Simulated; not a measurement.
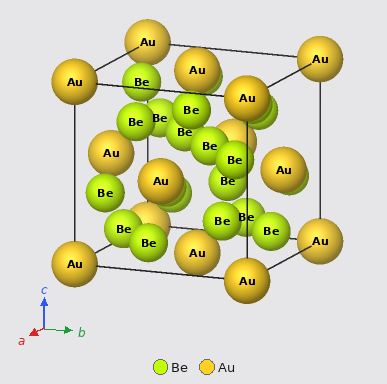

The crystal in a spheres-only representation, seen slightly off an axis. The parallelepiped is the conventional unit cell.

Be₅Au, space group F-43m (No. 216), a = 6.113 Å, b = 6.113 Å, c = 6.113 Å, α = 90.00°, β = 90.00°, γ = 90.00°. Starting structure: a structure based on an entry of the Crystallography Open Database. Earlier steps of the study, as a rule a relaxation of our own, may have changed the cell and positions, so they can lie some per cent off the listed ones. It went into a calculation with the program.

This one geometry was computed with an electronic-structure code (DFT, plane waves, PAW) at three levels of theory: PBE, PBE with spin-orbit coupling and r2SCAN.

Q: How does the band gap change with the level of theory?

A: All levels give a metal.

Q: Collect the results in a table.

A:
| level | cutoff (eV) | k-mesh of the run's cell | gap (eV) | pressure (GPa) |
| --- | --- | --- | --- | --- |
| PBE | 420 | 10×10×10 | metal | 0.0 |
| PBE with spin-orbit coupling | 420 | 10×10×10 | metal | -0.5 |
| r2SCAN | 500 | 10×10×10 | metal | -1.1 |

Gaps are taken on the k-mesh, the band path or extra points of each run.

Wall-clock times with 6 atoms in the input: PBE single point with spin-orbit coupling, 1.7 min; PBE single point, 4.2 min; r2SCAN single point, 4.7 min. They ran on one thread of Intel Xeon at 2.5 GHz (Skylake/Cascade Lake). This isn't a like-for-like benchmark. The hosts were shared, so the times are rough. The program was a development build.
